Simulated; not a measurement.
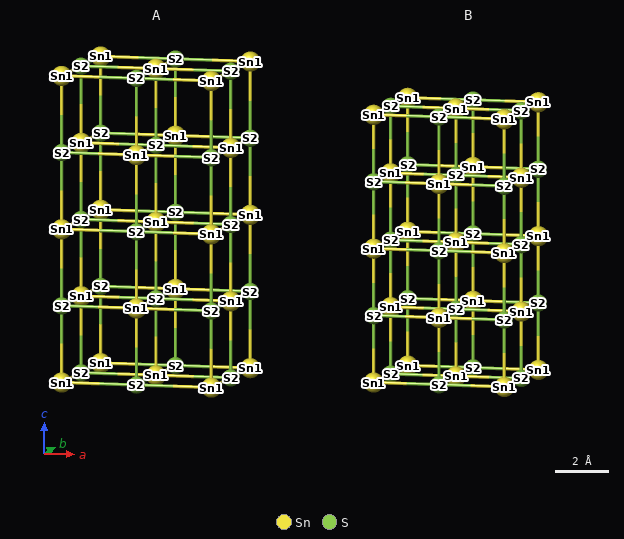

Two geometries of a crystal of SnS (built on the rocksalt type), drawn at one scale. One is the start of a relaxation, the other its converged end. Style: ball-and-stick. Shown: the conventional cell (4 times the calculation's cell), repeated 1 × 1 × 2 with one cell outlined, slightly off an axis. Lengths and directions refer to the drawn axes.

Level of theory: DFT, PBE, plane waves, PAW. Set-up: plane-wave cutoff 420 eV; k-point mesh 8 × 8 × 8; occupations fermi dirac; smearing width 0.02 eV; no spin polarisation; cell and atoms relaxed; force threshold 0.005 eV/Å.

Q: Which one is relaxed?

A: Structure A is the relaxed one. After 6 accepted moves (8 points after the start) the energy has fallen by 1.854 eV per cell of the calculation. All forces vanish by symmetry, so only the cell relaxes. Pressure: 49.92 GPa at the start and 0.04 GPa at the end. The SCF was repeated twice at an unchanged geometry on a basis and grid sized afresh for the cell, which shifted the energy by 14.8 meV per cell of the calculation at most. The atoms keep their places relative to the cell (all moves are under 0.005 Å). Cell: a = b = c 5.102 → 5.843 Å (+14.5 %). Volume +50.2 %. Some distances before and after: Sn1–S2 2.551 → 2.922 Å. The space group stays Fm-3m (No. 225). The run took 4.2 s on 2 threads of Arm Neoverse V2, on a shared host, peak memory 0.29 GiB.
